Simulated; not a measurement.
# A defect in a wire: Ta wire along [110], 5 atoms a period, W in place of one Ta, part 2 of 4

Wanted: the relaxed defect and the transmission past it, beside the channels of the perfect wire.

DFT PBE, plane waves, PAW; relaxation of a wire's period (the session's first sound run).

So far. Step 2 (The relaxed wire): The cell's length comes to 4.178 Å with spin left out.

## (3) Bands of the perfect wire

This step: DFT PBE, plane waves, PAW; channels and complex bands of a perfect wire.

At the relaxed period the Bloch states of the perfect wire are found at each energy: those that move forward count the open channels, and those that decay describe how a disturbance dies away inside the wire itself. An energy step of 0.035 eV is under the 0.039 eV that the program asks for its thermal average at 300 K.

The input, input.yaml:

```yaml
crystal:
  lattice:
    - [10.12, 0.0, 0.0]
    - [0.0, 11.495, 0.0]
    - [0.0, 0.0, 4.178332727]
  atoms:
    - { symbol: Ta, position: [0.5, 0.500008222, 0.0] }
    - { symbol: Ta, position: [0.341461823, 0.500008222, 0.5] }
    - { symbol: Ta, position: [0.5, 0.327172434, 0.5] }
    - { symbol: Ta, position: [0.5, 0.67284401, 0.5] }
    - { symbol: Ta, position: [0.658538177, 0.500008222, 0.5] }
kpoints:
  mp_grid: { grid: [1, 1, 20] }
scf:
  occupations: { method: fermi_dirac, width: 0.05 }
hamiltonian:
  xc: pbe
output:
  transmission:
    e_range: [-1.26, 1.26]
    de: 0.035
    kmesh: [1, 1]
    reduced_basis: true
    leads: [[0, 0]]
basis:
  ecutwfc: "350 eV"
```

The run is started by

```bash
$ dft run input.yaml --threads 4 --pin off --max-ram 16384MiB --backend cpu --events-out ev --progress --plain --runs-dir out
```

Numbers of over 12 decimals in the logs are rounded to 6 here.

Output:

```text
Warning: basis.ecutwfc = 350 eV is below the records' recommended 420 eV, and the density's cutoff is lower with it unless basis.ecutrho_ratio is high enough to keep the records' density cutoff: compare with a run at a higher cutoff
[...]
Crystal: 5 atoms, lattice volume = 486.063 Å³
Basis set: ecut = 350 eV, 7245 PW (Γ)
Bands: 39, of which v1, the nominal top of the filled ones, is band 33 counted from 1 (32 counted from 0)
Symmetry: 8 space group operations
[...]
k-points: 11 of 20
[...]
SCF iter   1: F=—  HF=-49648.860959 eV  |F-HF|=—  |Δ(HF+E_count)|=         —  Δρ=9.21e-3  dr2=7.59e-1  ethr=1.77e-3  ⟨swp⟩=9.1  Hψ=1937  notcnv=0
[...]
SCF iter   9: F=-49648.747051 eV  HF=-49648.747051 eV  |F-HF|=4.05e-9  |Δ(HF+E_count)|=   3.80e-7  Δρ=1.92e-6  dr2=3.57e-8  ethr=1.54e-10  ⟨swp⟩=8.4  Hψ=1367  notcnv=0
SCF 1 converged in 9 iterations: F = -49648.747051 eV  dr2 = 3.57e-8
[...]
transmission: 5 of 30 steps passed
transmission: 10 of 30 steps passed
[...]
transmission: 30 of 30 steps passed
SCF converged after 9 iterations
Free energy (F): -49648.747051 eV
[...]
Internal energy: -49648.710148 eV  (E = F + TS)
E sigma→0 (E₀):  -49648.728599 eV
Entropy (-TS):   -0.036903 eV (-7.381 meV/atom)
Fermi energy:    0.896976 eV
[...]
--- Band table (eV; the first three rows and the last of 11) ---
  k-point 0: bands = [... 29 lower, 0.1542, 0.2418, 0.6855, 0.6890, 1.2946, 1.2999, 1.6817, 2.0407, ... 2 higher]
  k-point 1: bands = [... 29 lower, 0.1698, 0.2093, 0.5613, 0.6938, 1.3077, 1.4583, 1.6962, 2.0810, ... 2 higher]
  k-point 2: bands = [... 29 lower, 0.1344, 0.2152, 0.3566, 0.7167, 1.3294, 1.7322, 1.7788, 2.1947, ... 2 higher]
  k-point 10: bands = [... 29 lower, 0.5326, 0.6667, 1.0681, 1.5138, 1.6353, 1.7277, 1.7455, 2.1061, ... 2 higher]
--- Transmission ---
  basis      : 857 plane waves across, 5 finite elements along
  points     : 1, standing for a mesh of 1 x 1
  filling    : by the input's occupations and mesh, since the crystals that have channels conduct as metals do. If one of these is a semiconductor, that mesh has misplaced its level
  energies   : 73 from -1.260000 to 1.260000 eV about the Fermi level, 0.035000 eV apart; the leads are filled to 0.000000 eV, and channels, transmission and decay are at 0.000000 eV
  crystal 0  : Ta5, at the sites [0, 0], period 4.1783 Å: whole cells are its period
    offset         : up to 0.0000 Å between an atom of the period and one for which it stands
    filled         : 39.0 meV over the level at which it is neutral
    channels       : 2.000000e0 a spin
    conductance    : 1.3582e14 S/m² at 300 K; may be off by some 0.0 % by where its bands' edges are placed, 6.4 % from the distance to neutral
```

Wall time 90 s (4 threads of Arm Neoverse V1, shared host); peak memory 1.4 GiB.

This step gave:

```
energy at zero smearing                                  : -49648.7286 eV
channels at the energy nearest the Fermi level, one spin : 2
conductance of the lead as this run defines it           : 2.039 G₀
band gap                                                 : 0 eV
```

The open channels of the lead, one spin by energy, zero at the Fermi level:

```csv
energy (eV),"open channels of the lead, one spin"
-1.190,4
-1.085,3
-1.015,2
-0.910,1
-0.805,3
-0.700,5
-0.595,4
-0.490,4
-0.385,4
-0.315,3
-0.210,5
-0.105,4
0.000,2
0.105,2
0.210,1
0.315,1
0.385,1
0.490,3
0.595,3
0.700,2
0.805,2
0.910,4
1.015,4
1.085,4
1.190,5
```

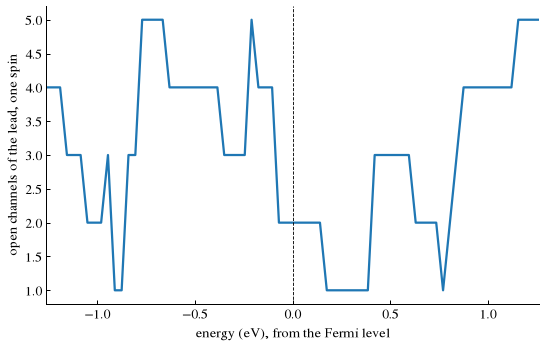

Open channels of the lead, one spin, plotted against energy.

The slowest values at each energy, most degenerate partners merged, listed up to 1.5 1/Å. The Im kz of the slowest decaying states by energy, zero at the Fermi level:

```csv
energy (eV),decay 1 (Å⁻¹),decay 2 (Å⁻¹),decay 3 (Å⁻¹),decay 4 (Å⁻¹)
-1.2600,0.149,0.185,0.346,0.353
-1.0150,0.107,0.125,0.222,0.248
-0.7350,0.0666,0.286,0.331,0.369
-0.4900,0.145,0.264,0.357,0.359
-0.2450,0.0369,0.144,0.199,0.246
0.0000,0.0653,0.203,0.220,0.220
0.2450,0.0576,0.0965,0.179,0.223
0.4900,0.146,0.163,0.205,0.231
0.7350,0.0591,0.0818,0.121,0.225
1.0150,0.0788,0.110,0.132,0.318
1.2600,0.0549,0.170,0.231,0.325
```

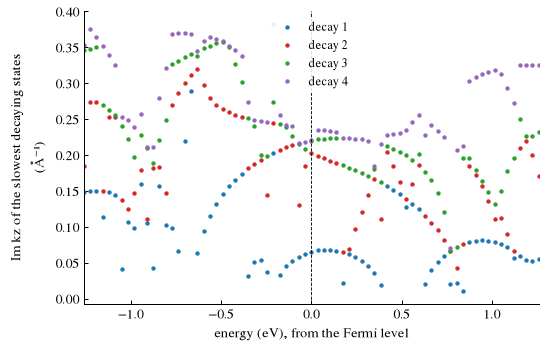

Im kz of the slowest decaying states, plotted against energy.

By hand: the program gives 1.3582 × 10^14 S/m² over the cell's cross-section of 116.33 Å² = 1.163 × 10^-18 m², so one cell conducts 1.580 × 10^-4 S. Divided by G0 = 2e²/h = 7.748 × 10^-5 S this is 2.04 G0, a resistance of 6.33 kΩ.

At the computed energy nearest the Fermi level there are 2 channels a spin, and the thermal average gives 2.04 G₀.

(Part 2 of 4 ends here.)

[Logs are printed without paths, hosts, clocks, repeated set-up lines and the standing remarks that a program may print on its own settings, such as how far it seeks lower states.]

[Hosts, paths, dates, database ids (printed as entryN), source tags and the programs' standing remarks are cut or masked in the printed files.]
